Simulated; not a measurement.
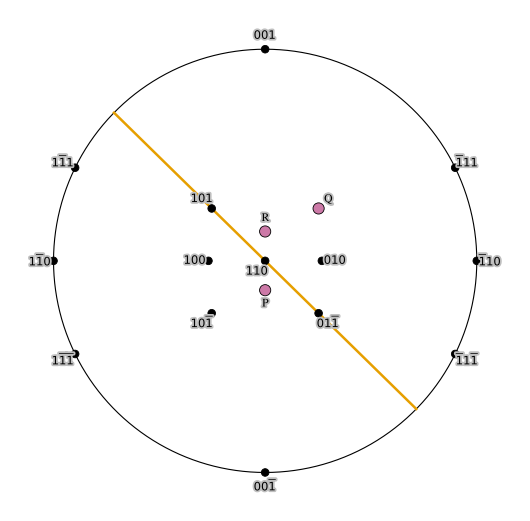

Stereographic projection of plane normals (upper hemisphere) centred on (1 1 0). Crystal: Br, the geometry relaxed with DFT r2SCAN, scalar-relativistic, plane waves, PAW; the starting structure was generated, so it need not be a known form of this composition. All values are computed from the atomic coordinates in the standard setting (tolerance 0.002 Å).

a = 4.153 Å, b = 4.153 Å, c = 7.339 Å, α = 90.00°, β = 90.00°, γ = 120.00°.

Q: Index the poles marked P, Q, R.

A: P is (1 1 −1), in four indices (1 1 −2 −1), 15.8° from the centre; Q is (0 1 1), in four indices (0 1 −1 1), 39.0° from the centre; R is (1 1 1), in four indices (1 1 −2 1), 15.8° from the centre.

Q: Which zone does the coloured great circle trace?

A: The zone [1 −1 −1]: its poles satisfy h − k − l = 0.

Q: What is the angle between the normals of (−1 1 1) and (1 1 0), and what are their d_hkl = 1/|g|?

A: 90.0°; d = 3.229 Å and 2.076 Å.

Run time: the r2SCAN cell relaxation behind this (3 atoms in its input) took 4.8 min of wall time on one thread (processor not recorded). The program was a development build.
